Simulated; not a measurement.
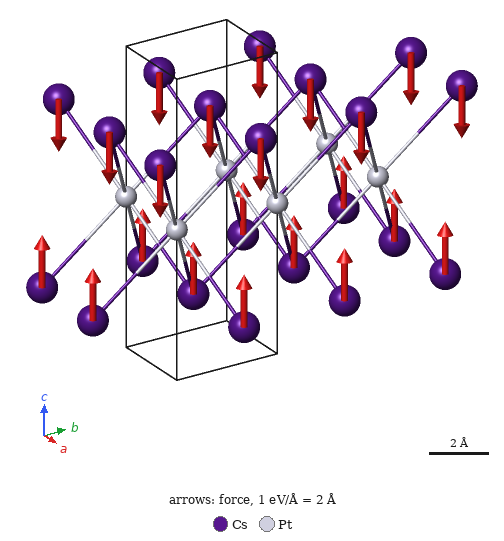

Starting geometry of solid Cs₂Pt (a generated structure, set up in P-3m1) (coarse preliminary run) with the computed forces as red arrows. A ball-and-stick model of the cell of the calculation, repeated 1 × 2 × 1 with one cell outlined, seen slightly off an axis.

Level of theory: DFT PBE, scalar-relativistic, plane waves, PAW.

Input
```yaml
crystal:
  lattice:
    - [5.30740425, 0.0, 0.0]
    - [-2.65370212, 4.59634691, 0.0]
    - [0.0, 0.0, 10.65750249]
  atoms:
    - { symbol: Cs, position: [0.33333333, 0.66666667, 0.77956118] }
    - { symbol: Cs, position: [0.66666667, 0.33333333, 0.22043882] }
    - { symbol: Pt, position: [0.0, 0.0, 0.5] }
basis:
  ecutwfc: 420
kpoints:
  mp_grid: { grid: [6, 6, 2] }
hamiltonian:
  xc: pbe
scf:
  occupations: { method: gaussian, width: 0.1 }
  lower_state_search: "off"
output:
  forces: true
  stress: true
  eigenvalues: true
relax:
  adjacent_minimum: "off"
  f_tol: 0.04
  max_steps: 70
  cell: { stress_tol: 0.4 }
```

Command:
```bash
dft run input.yaml --threads 1 --pin off --max-ram 2560MiB --backend cpu --events-out ev --progress --plain --runs-dir out
```

> Is this structure relaxed? If not, where do the atoms go?

It isn't relaxed: the largest force vector, on Cs atoms, is 0.93 eV/Å. The atoms end up moving mostly along the starting forces (cosine between the two patterns 1.00). Over 6 accepted moves (7 points after the start) the energy falls by 697 meV per atom. The largest force component goes from 0.93 to 0.012 eV/Å. Pressure: −1.40 GPa at the start and 0.22 GPa at the end. At 1 point the geometry stayed and the basis and grid were re-selected for the new cell (energy shift of 0.5 meV per atom at most each time). The largest moves relative to the cell, 1.02 Å, are those of Cs1 and Cs2. Cs2 goes along +c. Pt stays in place. Cell: a = b 5.307 → 5.123 Å (−3.5 %), c 10.658 → 9.328 Å (−12.5 %). Volume −18.5 %. Among the contacts that change: Cs1–Pt3 4.274 → 3.357 Å. Bond angles that change, for instance: Cs1–Pt3–Cs2 103.2° → 80.5°, Pt3–Cs1–Pt3 76.8° → 99.5°, Cs1–Pt3–Cs1 76.8° → 99.5°. The space group stays P-3m1 (No. 164). Cost: 43 s on 1 thread of Arm Neoverse V1, with other jobs on the host, peak memory 0.47 GiB.
